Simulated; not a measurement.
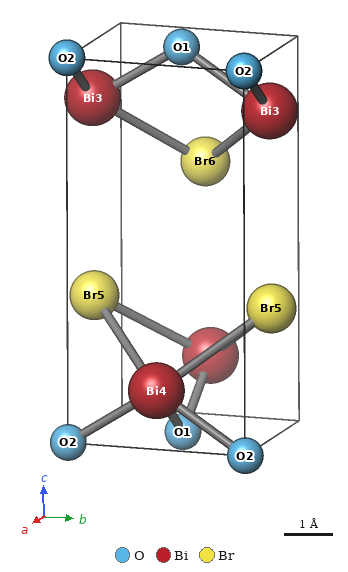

This is the input geometry for a relaxation of solid BiBrO (built on the PbFCl type type). The picture is a ball-and-stick view of the cell of the calculation, seen slightly off an axis.

Case: shaken.

Computed with DFT, PBEsol, plane waves, PAW.

Input file:
```yaml
crystal:
  lattice:
    - [3.861029937, -0.0173761636, 0.0228705699]
    - [-0.0173761636, 3.9318444127, -0.0255583718]
    - [0.0484658344, -0.0541616505, 8.3707134622]
  atoms:
    - { symbol: O, position: [0.5047001296, 0.4985012069, 0.0008590721] }
    - { symbol: O, position: [-0.0167130175, -0.0027488028, -0.0005860601] }
    - { symbol: Bi, position: [0.5047098271, -0.0052622165, 0.8515047771] }
    - { symbol: Bi, position: [-0.0094833209, 0.4981426799, 0.1518467888] }
    - { symbol: Br, position: [0.5065875543, 0.0016379632, 0.3386115732] }
    - { symbol: Br, position: [0.0162412044, 0.4805284394, 0.6580619343] }
kpoints:
  mp_grid: { grid: [4, 4, 2] }
hamiltonian:
  xc: pbesol
scf:
  occupations: { method: fermi_dirac, width: 0.05 }
relax:
  f_tol: 0.01
  cell: {}
  max_steps: 120
output:
  write_density: true
  write_potential: true
  elf: true
  volumetric_format: npy
```

Run as
```bash
dft run input.yaml --threads 2 --pin off --max-ram 2211MiB --backend cpu --events-out ev --progress --plain --runs-dir out
```

What does the optimiser find from here?

Answer. The atom that moves furthest relative to the cell is Br6 (0.087 Å along [−3 3 1]). By element the largest moves are Br 0.087 Å, O 0.070 Å, Bi 0.041 Å. Cell: a 3.861 → 3.906 Å (+1.2 %), b 3.932 → 3.906 Å (−0.7 %), c 8.371 → 8.278 Å (−1.1 %), α 90.7° → 90.0°, β 89.3° → 90.0°, γ 90.5° → 90.0°. Volume −0.6 %. Among the contacts that change: O2–Bi3 2.236 → 2.321 Å, Bi3–Br6 3.244 → 3.163 Å, Bi4–Br5 3.232 → 3.164 Å, Bi4–Br5 (another image) 3.113 → 3.163 Å. Among the angles between lasting bonds that change: Bi3–Br6–Bi3 118.9° → 121.6°, Bi3–Br6–Bi3 73.7° → 76.3°. The space group (tolerance 0.01 Å) goes from P1 (No. 1) to P4/nmm (No. 129). Over 4 accepted moves (7 points after the start) the energy falls by 8.0 meV per atom. Largest force component: 0.63 eV/Å at the start, 0.00059 eV/Å at the end. Pressure: 0.01 GPa at the start and −0.01 GPa at the end. The line search rejected the trial step at point 3 of the run, counted from 0. The SCF was repeated twice at an unchanged geometry on a basis and grid sized afresh for the cell, which shifted the energy by 0.1 meV per atom at most. The run took 63 s on 2 threads of Intel(R) Xeon(R) Processor @ 2.50GHz (Skylake/Cascade Lake), with other jobs on the host, peak memory 0.43 GiB.

Step by step:

```json
{"step": "0", "E − E(0), meV/atom": "0.00", "largest force component, eV/Å": "0.6336", "pressure, GPa": "0.01", "volume, Å³/atom": "21.177", "note": ""}
{"step": "1", "E − E(0), meV/atom": "-3.10", "largest force component, eV/Å": "0.3481", "pressure, GPa": "0.12", "volume, Å³/atom": "21.093", "note": ""}
{"step": "2", "E − E(0), meV/atom": "-8.04", "largest force component, eV/Å": "0.0372", "pressure, GPa": "-0.10", "volume, Å³/atom": "21.124", "note": ""}
{"step": "3", "E − E(0), meV/atom": "-8.07", "largest force component, eV/Å": "0.0818", "pressure, GPa": "0.15", "volume, Å³/atom": "21.090", "note": "rejected"}
{"step": "4", "E − E(0), meV/atom": "-8.12", "largest force component, eV/Å": "0.0023", "pressure, GPa": "0.00", "volume, Å³/atom": "21.098", "note": ""}
{"step": "5", "E − E(0), meV/atom": "-8.06", "largest force component, eV/Å": "0.0024", "pressure, GPa": "-0.01", "volume, Å³/atom": "21.098", "note": "same geometry, new basis"}
{"step": "6", "E − E(0), meV/atom": "-8.15", "largest force component, eV/Å": "0.0006", "pressure, GPa": "-0.01", "volume, Å³/atom": "21.052", "note": ""}
{"step": "7", "E − E(0), meV/atom": "-8.04", "largest force component, eV/Å": "0.0006", "pressure, GPa": "-0.01", "volume, Å³/atom": "21.052", "note": "same geometry, new basis"}
```

Final geometry:

```
O Bi Br
1.0
     3.90602   -0.00002    0.00160
    -0.00002    3.90630   -0.00117
     0.00345   -0.00247    8.27835
O Bi Br
2 2 2
Direct
  0.50102 0.49514 0.00004
  0.00100 0.99513 0.00006
  0.50132 0.99490 0.84850
  0.00069 0.49536 0.15160
  0.50054 0.99548 0.33790
  0.00148 0.49479 0.66220
```

After the run, drawn alike:

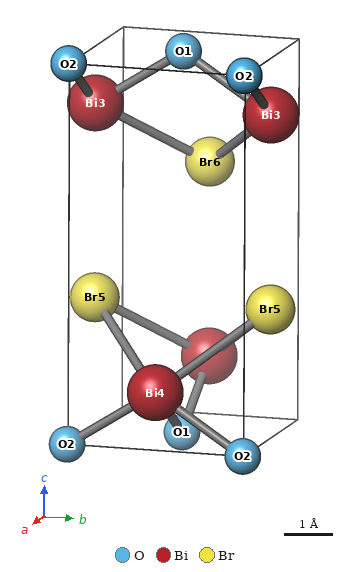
